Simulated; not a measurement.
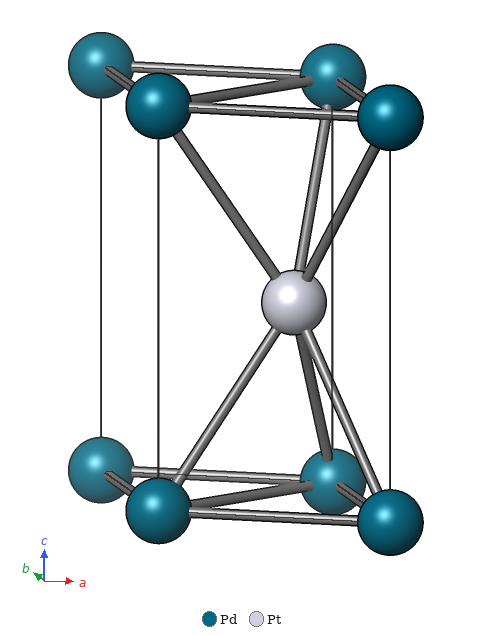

Structure drawing (ball-and-stick), viewed slightly off an axis. Lines trace the edges of the conventional unit cell. Cell: a = 2.76 Å, b = 2.76 Å, c = 4.70 Å, α = 90.00°, β = 90.00°, γ = 120.00°.

Its origin is a structure type filled with these elements by a generator (whether the compound takes this form wasn't checked). Earlier steps of the study may have refined or changed the cell and positions. It went into a calculation with the program.

> Characterise what is shown.

The stoichiometry is PdPt. It is primitive hexagonal, space group P-6m2 (No. 187). Cell content 1 Pd, 1 Pt; Z = 1. Each Pd has six Pd and six Pt in an anticuboctahedral arrangement (about 2.8 Å to Pd, 2.8 Å to Pt). The Pt atoms are each bonded to six Pd and six Pt in an anticuboctahedral arrangement (about 2.8 Å to Pd, 2.8 Å to Pt). The bonds build a three-dimensional framework.

Electronic-structure method: DFT LDA, scalar-relativistic, plane waves, PAW. Parameters: plane waves to 420 eV, the zone sampled with 24×24×12 points, Gaussian smearing of 0.1 eV, no spin polarisation.

> What does the calculation say: metal or gapped?

No gap: in this calculation bands cross the Fermi level.

> How are the electrons shared out in a Bader analysis?

Pd +0.08 e; Pt -0.08 e.

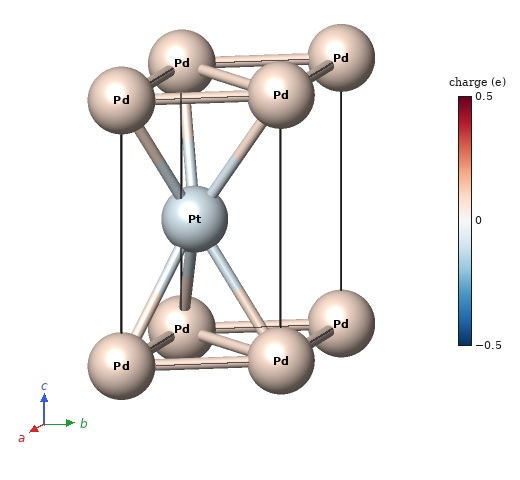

The atoms coloured by those charges. The run's cell of 2 atoms is drawn.

> Are forces and stress small enough to call this relaxed?

No. All forces vanish to within 0.01 eV/Å. The pressure is -14.9 GPa, so the cell would contract.

Run time: the LDA single point behind this (2 atoms in its input) took 33 s of wall time on one thread of Intel Xeon 6975P-C (Granite Rapids), with a peak memory of 0.61 GiB. The command was `dft run input.yaml --threads 1 --pin off --max-ram 2560MiB --backend cpu --events-out ev --progress --plain --runs-dir out`. The host was shared, and the program was a development build.
